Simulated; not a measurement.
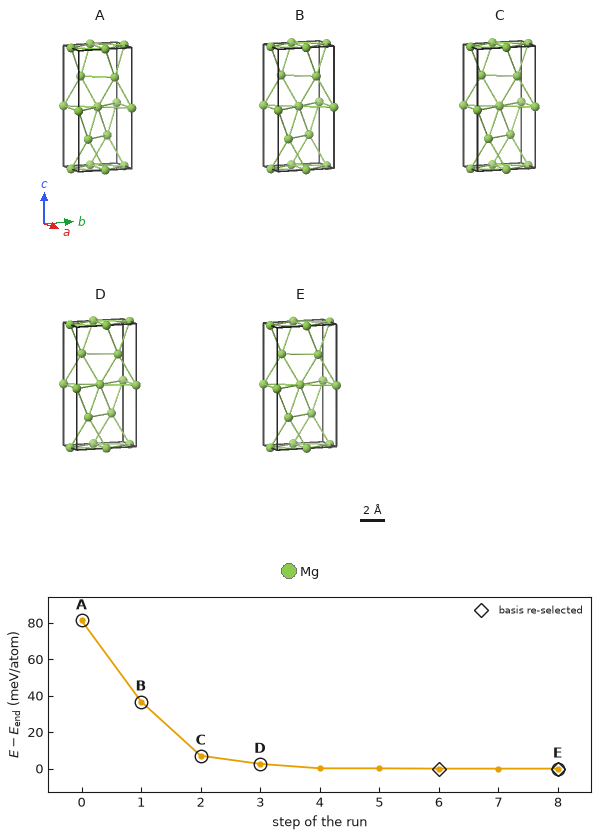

Frames of a relaxation of a crystal of Mg (a generated structure, set up in Fddd), marked on the history of the run. The picture is a ball-and-stick view of the conventional cell (4 times the calculation's cell), seen slightly off an axis. Lengths and directions refer to the drawn axes.

Level of theory: DFT PBE, scalar-relativistic, plane waves, PAW.

Input
```yaml
crystal:
  lattice:
    - [0.0, 2.48563354, 5.30422004]
    - [1.75789661, 0.0, 5.30422004]
    - [1.75789661, 2.48563354, 0.0]
  atoms:
    - { symbol: Mg, position: [0.75, 0.75, 0.75] }
    - { symbol: Mg, position: [0.5, 0.5, 0.5] }
basis:
  ecutwfc: 420
kpoints:
  mp_grid: { grid: [20, 20, 20] }
hamiltonian:
  xc: pbe
scf:
  occupations: { method: gaussian, width: 0.1 }
output:
  forces: true
  stress: true
  eigenvalues: true
  write_density: true
  write_potential: true
  elf: true
  volumetric_format: npy
relax:
  adjacent_minimum: "off"
  f_tol: 0.01
  max_steps: 80
  cell: { stress_tol: 0.05 }
```

Command:
```bash
dft run input.yaml --threads 1 --pin off --max-ram 2560MiB --backend cpu --events-out ev --progress --plain --runs-dir out
```

Describe the path.

After 6 accepted moves (8 points after the start) the energy has fallen by 81.3 meV per atom. All forces vanish by symmetry, so only the cell relaxes. The pressure goes from 1.78 to 0.00 GPa. At 2 points the geometry stayed and the basis and grid were re-selected for the new cell (energy shift of 0.2 meV per atom at most each time). No atom moves by more than 0.005 Å relative to the cell. The drawn cell changes as follows: a 3.516 → 3.138 Å (−10.7 %), b 4.971 → 5.555 Å (+11.7 %), c 10.608 → 10.729 Å (+1.1 %); the volume changes by +0.9 %. Among the contacts that change: Mg1–Mg1 3.516 → 3.138 Å, Mg1–Mg1 (another image) 3.044 → 3.190 Å, Mg1–Mg2 3.058 → 3.121 Å. The space group stays Fddd (No. 70). Cost: 3 min on 1 thread of Intel(R) Xeon(R) 6975P-C (Granite Rapids), with other jobs on the host, peak memory 0.96 GiB. Energy changes below include the shifts from bases selected anew. From step 0 to 1: volume +2.8 %, energy −44.5 meV per atom. From step 1 to 2: volume −1.8 %, energy −29.7 meV per atom. From step 2 to 3: volume −1.7 %, energy −4.5 meV per atom. From step 3 to 8: volume +1.7 %, energy −2.6 meV per atom.
